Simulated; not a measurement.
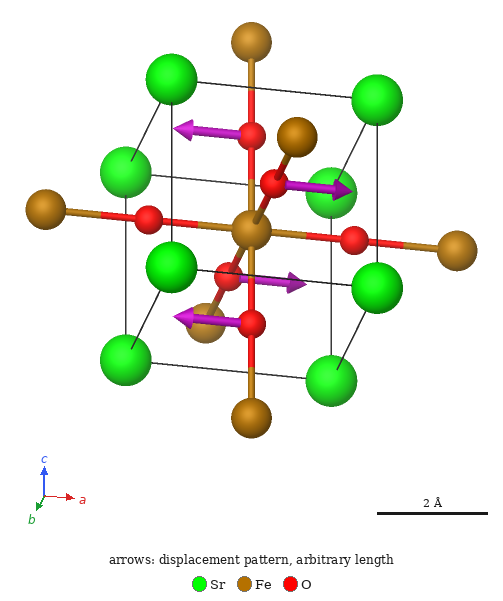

One vibrational mode of a crystal of SrFeO3 (a generated structure) at the zone centre. The purple arrows give the relative displacements of the atoms. The picture is a ball-and-stick view of the cell of the calculation, seen from a free direction. Only the shorter bonds are drawn.

All numbers below come from DFT PBE, scalar-relativistic, plane waves, PAW. (plane-wave cutoff 420 eV; k-point mesh 10 × 10 × 10; occupations gaussian; smearing width 0.2 eV; collinear spin)

The frequencies depend somewhat on the k-mesh and the smearing.

**Give the symmetry, activity and frequency of this mode.**

This is the T₂u mode (triply degenerate; one member of the set is drawn) at 8.25 THz, optical level 3 of 4, counted from below, silent by symmetry (neither infrared- nor Raman-active). The Sr and Fe atoms stay at rest; atoms of one kind move against one another, with no net shift of their sublattice.

Cost: a run of the PBE phonon calculation behind this needed 7.3 min of wall time on one thread of Arm Neoverse V1, with a peak memory of 1.7 GiB. The host was shared, so the time is rough. The program was a development build.
